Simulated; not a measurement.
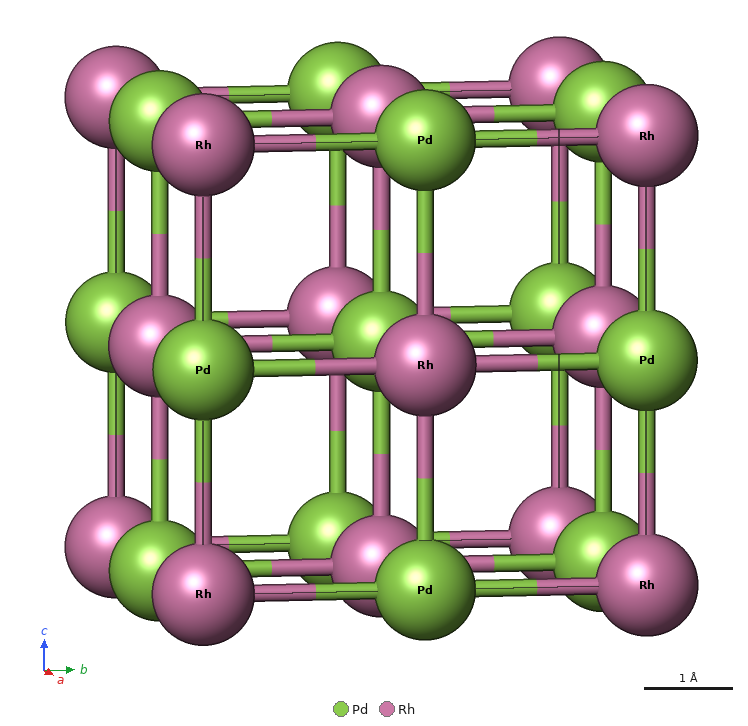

The figure gives a ball-and-stick picture of the atoms, viewed slightly off an axis. Lines trace the edges of the conventional unit cell. Cell: a = 5.15 Å, b = 5.15 Å, c = 5.15 Å, α = 90.00°, β = 90.00°, γ = 90.00°.

Origin of the cell: a structure type filled with these elements by a generator (whether the compound takes this form wasn't checked). Earlier steps of the study may have refined or changed the cell and positions. It went into a calculation with the program.

What can be read from this drawing?

The structure is one of PdRh. Its lattice is face-centred cubic, its space group Fm-3m (No. 225). This arrangement goes by the name rock salt (NaCl type). Atoms per cell: 8 (4 Pd, 4 Rh). About every Pd there are six Rh in an octahedral arrangement at about 2.6 Å. Around each Rh lie six Pd in an octahedral arrangement at about 2.6 Å. The bonds build a three-dimensional framework.

Setup: DFT PBE, scalar-relativistic, plane waves, PAW; plane waves up to 420 eV, k-points about 0.12 Å⁻¹ apart, Gaussian smearing of 0.1 eV, no spin polarisation.

How large a gap does the method give, if there is one?

No gap: in this calculation bands cross the Fermi level.

What does a Bader analysis give?

Pd -0.06 e; Rh +0.06 e.

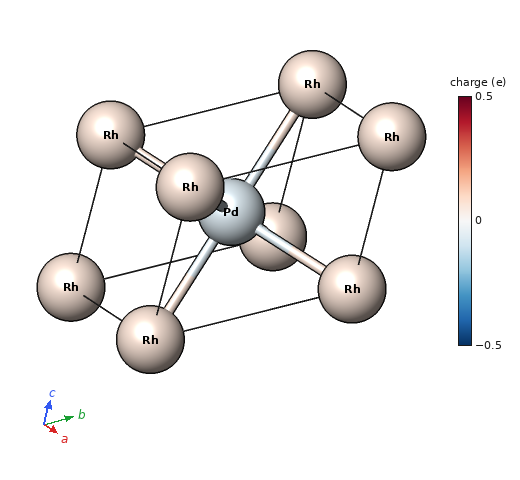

The atoms coloured by those charges. The run's cell of 2 atoms is drawn, so axes and origin can differ from the first picture.

Does the calculation find this structure at rest?

Yes. All forces vanish to within 0.01 eV/Å. The pressure is 0.0 GPa, close to zero.

Time and hardware: the PBE single point behind this (2 atoms in its input) took 49 s (wall time) on one thread of Intel Xeon Platinum 8259CL (Skylake/Cascade Lake), with a peak memory of 0.5 GiB. Command: `dft run input.yaml --threads 1 --pin off --max-ram 2560MiB --backend cpu --events-out ev --progress --plain --runs-dir out`. The host was shared with other jobs. The program was a development build.
